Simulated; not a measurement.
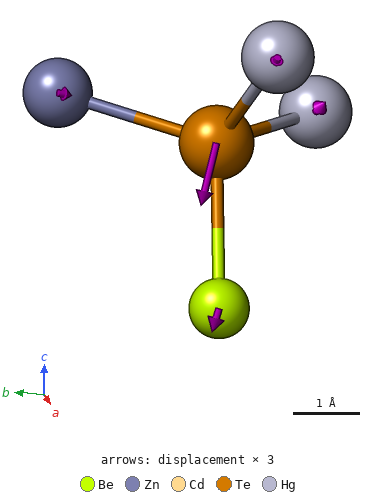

A relaxation of solid Be2Zn5CdHg4Te12 (a generated structure, set up in P1) (coarse preliminary run). The starting structure is drawn; purple arrows show the displacements (the part carried along by the change of the cell is left out), magnified 3 times.

A ball-and-stick model of the atoms within 4.2 Å of the atom that moves most (axes of the cell of the calculation), seen from a free direction.

Case: elements placed on the zinc blende lattice with unlike neighbours.

Method: DFT PBE, scalar-relativistic, plane waves, PAW. Set-up: plane-wave cutoff 420 eV; k-point mesh 2 × 2 × 2; occupations gaussian; smearing width 0.1 eV; mesh shifted by (0.5, 0.5, 0.5); no spin polarisation; cell and atoms relaxed; force threshold 0.04 eV/Å; at most 50 steps.

Question: Atoms of which element are displaced furthest, and by how much?

Answer: Tellurium: up to 0.34 Å, against 0.19 Å for zinc.

Question: What did the optimiser do to the structure, and how much energy did it gain?

Answer: After 4 accepted moves (5 points after the start) the energy has fallen by 4.610 eV per cell of the calculation. Largest force component: 2.9 eV/Å at the start, 0.04 eV/Å at the end. Pressure: 9.19 GPa at the start and 0.02 GPa at the end. At 1 point the geometry stayed and the basis and grid were re-selected for the new cell (energy shift of 19.7 meV per cell of the calculation at most each time). The largest moves relative to the cell, 0.34 Å, are those of Te atoms. By element the largest moves are Te 0.34 Å, Zn 0.19 Å, Be 0.13 Å, Hg 0.11 Å, Cd 0.09 Å. Cell: a 8.519 → 8.854 Å (+3.9 %), b 8.519 → 8.815 Å (+3.5 %), c 10.433 → 10.881 Å (+4.3 %), α 90.0° → 90.4°, β 90.0° → 89.3°, γ 120.0° → 119.1°. Volume +13.1 %. Some distances before and after: Hg–Te 2.604 → 2.855 Å, Hg–Te 2.627 → 2.832 Å, Te–Zn 2.594 → 2.682 Å, Be–Te 2.580 → 2.494 Å. Among the angles between lasting bonds that change: Hg–Te–Hg 109.4° → 98.2°, Be–Te–Zn 110.0° → 118.5°, Be–Te–Hg 108.8° → 116.4°. The space group stays P1 (No. 1).

Time and hardware: the PBE cell relaxation behind this (24 atoms in its input) took 3.4 min (wall time) on 4 threads of Arm Neoverse V2, with a peak memory of 3.1 GiB. The command was `dft run input.yaml --threads 4 --pin off --max-ram 9216MiB --backend cpu --events-out ev --progress --plain --runs-dir out`. The host was shared with other jobs. The program was a development build.
